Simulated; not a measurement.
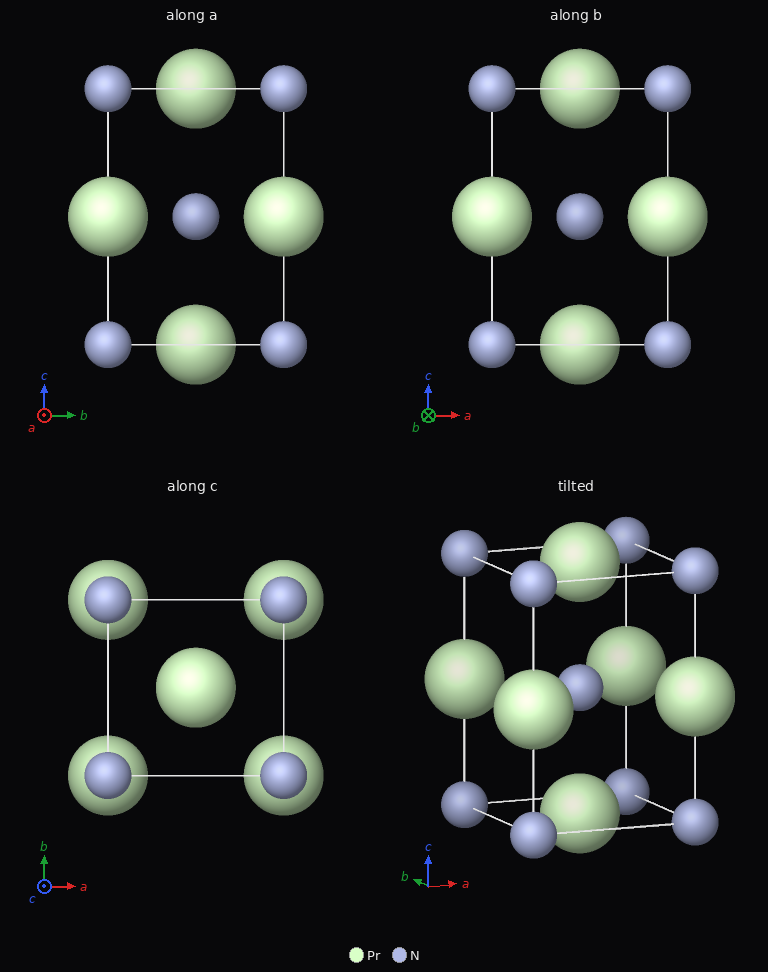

Structure drawing (spheres-only), viewed along the a axis, along the b axis, along the c axis and slightly off an axis. Lines trace the edges of the conventional unit cell.

Lattice parameters: a = 3.5790 Å, b = 3.5790 Å, c = 5.2133 Å, α = 90.000°, β = 90.000°, γ = 90.000°.

**Put the structure into a CIF with its space group and independent sites.**

```cif
data_structure
_symmetry_space_group_name_H-M 'I 4/m m m'
_symmetry_Int_Tables_number 139
_cell_length_a 3.5790
_cell_length_b 3.5790
_cell_length_c 5.2133
_cell_angle_alpha 90.000
_cell_angle_beta 90.000
_cell_angle_gamma 90.000
_cell_volume 66.78
loop_
_atom_site_label
_atom_site_type_symbol
_atom_site_symmetry_multiplicity
_atom_site_Wyckoff_symbol
_atom_site_fract_x
_atom_site_fract_y
_atom_site_fract_z
_atom_site_occupancy
Pr1 Pr 2 b 0.5000 0.5000 0.0000 1
N1 N 2 a 0.0000 0.0000 0.0000 1
```

Its origin is a structure type known for this compound. The cell was then strained or its atoms displaced on purpose. It went into a calculation with the program.

Cost: the PBE single point behind this (2 atoms in its input) took 13 s of wall time on 2 threads of AMD EPYC 9R45 (Zen 5), with a peak memory of 0.59 GiB. Command: `dft run input.yaml --threads 2 --pin off --max-ram 2662MiB --backend cpu --events-out ev --progress --plain --runs-dir out`. The host was shared, and the program was a development build.
